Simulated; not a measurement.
# Run report: In₂O₃, band-structure calculation (part 2 of 2)

In₂O₃ (R-3c, 10 atoms in the cell); DFT, PBE with spin-orbit coupling, plane waves, PAW; cutoff 420 eV, 6×6×6 k-mesh, Fermi–Dirac smearing of 0.02 eV. The structure was built on a prototype by a generator. The geometry comes from this level: r2SCAN.

Geometry of the input (Å; fractional positions):
```
2.7538  1.5899  4.8543
-2.7538  1.5899  4.8543
0.0000  -3.1798  4.8543
In 0.8570  0.8570  0.8570
In 0.3570  0.3570  0.3570
In 0.1430  0.1430  0.1430
In 0.6430  0.6430  0.6430
O  0.4534  0.0466  0.7500
O  0.0466  0.7500  0.4534
O  0.5466  0.9534  0.2500
O  0.2500  0.5466  0.9534
O  0.9534  0.2500  0.5466
O  0.7500  0.4534  0.0466
```

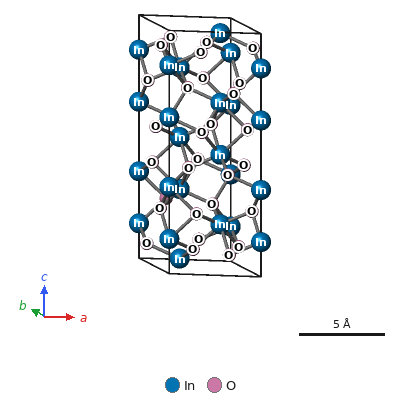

*The structure as given in the input (ball-and-stick view of the cell 3 times as large as that of the calculation, set on its symmetry axes, seen slightly off an axis).*

Output, continued:
```
  k-point 1: bands = ["-8.6739", "-8.6739", "-7.8752", "-7.8752", "-7.8696", "-7.8696", "-7.7339", "-7.7339", "-7.6838", "-7.6838", "-7.6065", "-7.6065", "-3.8593", "-3.8593", "-3.7772", "-3.7772", "-3.7341", "-3.7341", "-3.7001", "-3.7001", "-3.6123", "-3.6123", "-3.4130", "-3.4130", "-3.3142", "-3.3142", "-3.2838", "-3.2838", "-3.0876", "-3.0876", "-2.9787", "-2.9787", "-2.9148", "-2.9148", "-2.8936", "-2.8936", "-2.8470", "-2.8470", "-2.8195", "-2.8195", "-2.7466", "-2.7466", "-2.6402", "-2.6402", "-2.5406", "-2.5406", "-2.4428", "-2.4428", "-1.9751", "-1.9751", "-1.8901", "-1.8901", "3.3307", "3.3307", "3.5676", "3.5676", "4.5066", "4.5066", "5.1937", "5.1937", "5.3601", "5.3601", "6.0403", "6.0403", "6.3367", "6.3367", "6.6055", "6.6055", "6.8191", "6.8191", "7.2999", "7.2999", "7.9402", "7.9402", "7.9899", "7.9899", "8.3236", "8.3236", "8.3415", "8.3415", "8.5566", "8.5566", "8.6251", "8.6251", "8.6353", "8.6353", "8.7732", "8.7732", "10.9356", "10.9356", "14.6447", "14.6447", "14.8908", "14.8908", "15.7964", "15.7964", "16.9577", "16.9577", "17.5814", "17.5814"]
  k-point 2: bands = ["-8.4689", "-8.4689", "-7.9273", "-7.9273", "-7.8410", "-7.8410", "-7.8251", "-7.8251", "-7.7287", "-7.7287", "-7.6722", "-7.6722", "-3.8182", "-3.8182", "-3.7624", "-3.7624", "-3.7530", "-3.7530", "-3.6846", "-3.6846", "-3.6102", "-3.6102", "-3.4670", "-3.4670", "-3.3072", "-3.3072", "-3.2802", "-3.2802", "-3.0397", "-3.0397", "-2.9582", "-2.9582", "-2.9236", "-2.9236", "-2.8757", "-2.8757", "-2.8399", "-2.8399", "-2.8211", "-2.8211", "-2.7679", "-2.7679", "-2.6412", "-2.6412", "-2.4984", "-2.4984", "-2.4144", "-2.4144", "-2.1709", "-2.1709", "-2.0104", "-2.0104", "3.5858", "3.5858", "3.8064", "3.8064", "4.0734", "4.0734", "5.2356", "5.2356", "5.7735", "5.7735", "6.1745", "6.1745", "6.3414", "6.3414", "6.7962", "6.7962", "7.1763", "7.1763", "7.3077", "7.3077", "7.5854", "7.5854", "7.6431", "7.6431", "8.1616", "8.1616", "8.1999", "8.1999", "8.2286", "8.2286", "8.3009", "8.3009", "8.6926", "8.6926", "8.8266", "8.8266", "12.3550", "12.3550", "14.6627", "14.6627", "14.7914", "14.7914", "15.0888", "15.0888", "16.6311", "16.6311", "17.2225", "17.2225"]
  k-point 31: bands = ["-8.2004", "-8.2004", "-8.2004", "-8.2004", "-7.7792", "-7.7792", "-7.7792", "-7.7792", "-7.7782", "-7.7782", "-7.7782", "-7.7782", "-3.7954", "-3.7954", "-3.7954", "-3.7954", "-3.7715", "-3.7715", "-3.7715", "-3.7715", "-3.4728", "-3.4728", "-3.4728", "-3.4728", "-3.3232", "-3.3232", "-3.3232", "-3.3232", "-3.0445", "-3.0445", "-3.0445", "-3.0445", "-2.8849", "-2.8849", "-2.8849", "-2.8849", "-2.8190", "-2.8190", "-2.8190", "-2.8190", "-2.6710", "-2.6710", "-2.6710", "-2.6710", "-2.3344", "-2.3344", "-2.3344", "-2.3344", "-2.1837", "-2.1837", "-2.1837", "-2.1837", "3.8666", "3.8666", "3.8666", "3.8666", "5.2311", "5.2311", "5.2311", "5.2311", "5.8974", "5.8974", "5.8974", "5.8974", "5.9866", "5.9866", "5.9866", "5.9866", "6.8525", "6.8525", "6.8525", "6.8525", "7.7249", "7.7249", "7.7249", "7.7249", "7.7594", "7.7594", "7.7594", "7.7594", "8.6374", "8.6374", "8.6374", "8.6374", "8.6385", "8.6385", "8.6385", "8.6385", "13.1845", "13.1845", "13.1845", "13.1845", "15.9367", "15.9367", "15.9367", "15.9367", "17.1198", "17.1198", "17.1198", "17.1198"]
```

File rho_z.tsv:
```
# z_ang	rho[e/angstrom^3]	m_x[e/angstrom^3]	m_y[e/angstrom^3]	m_z[e/angstrom^3]	m_norm[e/angstrom^3]
# format = dft-planar-average/11
# lattice	2.753820859	1.589919214	4.854340385
# lattice	-2.753820859	1.589919214	4.854340385
# lattice	0.000000000	-3.179838428	4.854340384
# sites	10
# site	49	0.000000000	-0.000000000	12.481086380
# site	49	0.000000000	-0.000000000	5.199575804
# site	49	0.000000000	-0.000000000	2.081934773
# site	49	0.000000000	-0.000000000	9.363445350
# site	8	1.120178237	-1.589919214	6.067925481
# site	8	-1.936999548	-0.175143203	6.067925481
# site	8	-1.120178237	1.589919214	8.495095673
# site	8	-0.816821311	-1.765062417	8.495095673
# site	8	1.936999548	0.175143203	8.495095673
# site	8	0.816821311	1.765062417	6.067925481
0.000000	6.571145e-1	0.000000e0	0.000000e0	0.000000e0	0.000000e0
0.145078	6.614145e-1	0.000000e0	0.000000e0	0.000000e0	0.000000e0
0.290155	6.743876e-1	0.000000e0	0.000000e0	0.000000e0	0.000000e0
0.435233	6.935199e-1	0.000000e0	0.000000e0	0.000000e0	0.000000e0
0.580310	7.110422e-1	0.000000e0	0.000000e0	0.000000e0	0.000000e0
0.725388	7.187102e-1	0.000000e0	0.000000e0	0.000000e0	0.000000e0
0.870465	7.146424e-1	0.000000e0	0.000000e0	0.000000e0	0.000000e0
1.015543	7.025000e-1	0.000000e0	0.000000e0	0.000000e0	0.000000e0
1.160620	6.871847e-1	0.000000e0	0.000000e0	0.000000e0	0.000000e0
1.305698	6.741840e-1	0.000000e0	0.000000e0	0.000000e0	0.000000e0
1.450776	6.690291e-1	0.000000e0	0.000000e0	0.000000e0	0.000000e0
1.595853	6.741840e-1	0.000000e0	0.000000e0	0.000000e0	0.000000e0
1.740931	6.871847e-1	0.000000e0	0.000000e0	0.000000e0	0.000000e0
1.886008	7.025000e-1	0.000000e0	0.000000e0	0.000000e0	0.000000e0
2.031086	7.146424e-1	0.000000e0	0.000000e0	0.000000e0	0.000000e0
2.176163	7.187102e-1	0.000000e0	0.000000e0	0.000000e0	0.000000e0
2.321241	7.110422e-1	0.000000e0	0.000000e0	0.000000e0	0.000000e0
2.466318	6.935199e-1	0.000000e0	0.000000e0	0.000000e0	0.000000e0
2.611396	6.743876e-1	0.000000e0	0.000000e0	0.000000e0	0.000000e0
2.756473	6.614145e-1	0.000000e0	0.000000e0	0.000000e0	0.000000e0
2.901551	6.571145e-1	0.000000e0	0.000000e0	0.000000e0	0.000000e0
3.046629	6.614145e-1	0.000000e0	0.000000e0	0.000000e0	0.000000e0
3.191706	6.743876e-1	0.000000e0	0.000000e0	0.000000e0	0.000000e0
3.336784	6.935199e-1	0.000000e0	0.000000e0	0.000000e0	0.000000e0
3.481861	7.110422e-1	0.000000e0	0.000000e0	0.000000e0	0.000000e0
3.626939	7.187102e-1	0.000000e0	0.000000e0	0.000000e0	0.000000e0
3.772016	7.146424e-1	0.000000e0	0.000000e0	0.000000e0	0.000000e0
3.917094	7.025000e-1	0.000000e0	0.000000e0	0.000000e0	0.000000e0
4.062171	6.871847e-1	0.000000e0	0.000000e0	0.000000e0	0.000000e0
4.207249	6.741840e-1	0.000000e0	0.000000e0	0.000000e0	0.000000e0
4.352327	6.690291e-1	0.000000e0	0.000000e0	0.000000e0	0.000000e0
4.497404	6.741840e-1	0.000000e0	0.000000e0	0.000000e0	0.000000e0
4.642482	6.871847e-1	0.000000e0	0.000000e0	0.000000e0	0.000000e0
4.787559	7.025000e-1	0.000000e0	0.000000e0	0.000000e0	0.000000e0
4.932637	7.146424e-1	0.000000e0	0.000000e0	0.000000e0	0.000000e0
5.077714	7.187102e-1	0.000000e0	0.000000e0	0.000000e0	0.000000e0
5.222792	7.110422e-1	0.000000e0	0.000000e0	0.000000e0	0.000000e0
5.367869	6.935199e-1	0.000000e0	0.000000e0	0.000000e0	0.000000e0
5.512947	6.743876e-1	0.000000e0	0.000000e0	0.000000e0	0.000000e0
5.658024	6.614145e-1	0.000000e0	0.000000e0	0.000000e0	0.000000e0
```

File v_z.tsv:
```
# z_ang	v_es[eV]	v_tot[eV]	b_x[eV]	b_y[eV]	b_z[eV]
# format = dft-planar-average/11
# xc	pbe
# density_cutoff_ev	1680
# datasets	In=:simpson_from_first_knot:soft	O=:simpson_from_first_knot:soft
# lattice	2.753820859	1.589919214	4.854340385
# lattice	-2.753820859	1.589919214	4.854340385
# lattice	0.000000000	-3.179838428	4.854340384
# sites	10
# site	49	0.000000000	-0.000000000	12.481086380
# site	49	0.000000000	-0.000000000	5.199575804
# site	49	0.000000000	-0.000000000	2.081934773
# site	49	0.000000000	-0.000000000	9.363445350
# site	8	1.120178237	-1.589919214	6.067925481
# site	8	-1.936999548	-0.175143203	6.067925481
# site	8	-1.120178237	1.589919214	8.495095673
# site	8	-0.816821311	-1.765062417	8.495095673
# site	8	1.936999548	0.175143203	8.495095673
# site	8	0.816821311	1.765062417	6.067925481
0.000000	4.517932e0	-6.612357e0	0.000000e0	0.000000e0	0.000000e0
0.145078	4.639314e0	-6.492710e0	0.000000e0	0.000000e0	0.000000e0
0.290155	4.964788e0	-6.170660e0	0.000000e0	0.000000e0	0.000000e0
0.435233	5.437418e0	-5.694273e0	0.000000e0	0.000000e0	0.000000e0
0.580310	5.820455e0	-5.295557e0	0.000000e0	0.000000e0	0.000000e0
0.725388	5.828811e0	-5.270873e0	0.000000e0	0.000000e0	0.000000e0
0.870465	5.607861e0	-5.479484e0	0.000000e0	0.000000e0	0.000000e0
1.015543	5.347230e0	-5.727666e0	0.000000e0	0.000000e0	0.000000e0
1.160620	5.013256e0	-6.066694e0	0.000000e0	0.000000e0	0.000000e0
1.305698	4.650285e0	-6.463357e0	0.000000e0	0.000000e0	0.000000e0
1.450776	4.489711e0	-6.646364e0	0.000000e0	0.000000e0	0.000000e0
1.595853	4.650285e0	-6.463357e0	0.000000e0	0.000000e0	0.000000e0
1.740931	5.013256e0	-6.066694e0	0.000000e0	0.000000e0	0.000000e0
1.886008	5.347230e0	-5.727666e0	0.000000e0	0.000000e0	0.000000e0
2.031086	5.607861e0	-5.479484e0	0.000000e0	0.000000e0	0.000000e0
2.176163	5.828811e0	-5.270873e0	0.000000e0	0.000000e0	0.000000e0
2.321241	5.820455e0	-5.295557e0	0.000000e0	0.000000e0	0.000000e0
2.466318	5.437418e0	-5.694273e0	0.000000e0	0.000000e0	0.000000e0
2.611396	4.964788e0	-6.170660e0	0.000000e0	0.000000e0	0.000000e0
2.756473	4.639314e0	-6.492710e0	0.000000e0	0.000000e0	0.000000e0
2.901551	4.517932e0	-6.612357e0	0.000000e0	0.000000e0	0.000000e0
3.046629	4.639314e0	-6.492710e0	0.000000e0	0.000000e0	0.000000e0
3.191706	4.964788e0	-6.170660e0	0.000000e0	0.000000e0	0.000000e0
3.336784	5.437418e0	-5.694273e0	0.000000e0	0.000000e0	0.000000e0
3.481861	5.820455e0	-5.295557e0	0.000000e0	0.000000e0	0.000000e0
3.626939	5.828811e0	-5.270873e0	0.000000e0	0.000000e0	0.000000e0
3.772016	5.607861e0	-5.479484e0	0.000000e0	0.000000e0	0.000000e0
3.917094	5.347230e0	-5.727666e0	0.000000e0	0.000000e0	0.000000e0
4.062171	5.013256e0	-6.066694e0	0.000000e0	0.000000e0	0.000000e0
4.207249	4.650285e0	-6.463357e0	0.000000e0	0.000000e0	0.000000e0
4.352327	4.489711e0	-6.646364e0	0.000000e0	0.000000e0	0.000000e0
4.497404	4.650285e0	-6.463357e0	0.000000e0	0.000000e0	0.000000e0
4.642482	5.013256e0	-6.066694e0	0.000000e0	0.000000e0	0.000000e0
4.787559	5.347230e0	-5.727666e0	0.000000e0	0.000000e0	0.000000e0
4.932637	5.607861e0	-5.479484e0	0.000000e0	0.000000e0	0.000000e0
5.077714	5.828811e0	-5.270873e0	0.000000e0	0.000000e0	0.000000e0
5.222792	5.820455e0	-5.295557e0	0.000000e0	0.000000e0	0.000000e0
5.367869	5.437418e0	-5.694273e0	0.000000e0	0.000000e0	0.000000e0
5.512947	4.964788e0	-6.170660e0	0.000000e0	0.000000e0	0.000000e0
5.658024	4.639314e0	-6.492710e0	0.000000e0	0.000000e0	0.000000e0
```

Key numbers:

| quantity | value |
| --- | --- |
| outcome | converged |
| space group (tolerance 0.01 Å) | R-3c (167) |
| electrons treated | 88 |
| free energy | −25804.0225 eV |
| Fermi energy | 9.470 eV |
| gap on the k-point mesh | 1.23 eV |
| net moment of the cell | 0.00 μB |
| integrated absolute moment | 0.00 μB |
| pressure | 6.31 GPa |
| largest force (length of the vector) | 0.109 eV/Å |
| hardware | 4 threads of Arm Neoverse V2, 256 GiB of memory available, shared host |
| wall time | 47 s (CPU time 3 min) |
| peak memory | 1.4 GiB |

Remarks:

The cell is under a pressure of 6.3 GPa at this level, so it is not at its volume of zero pressure.
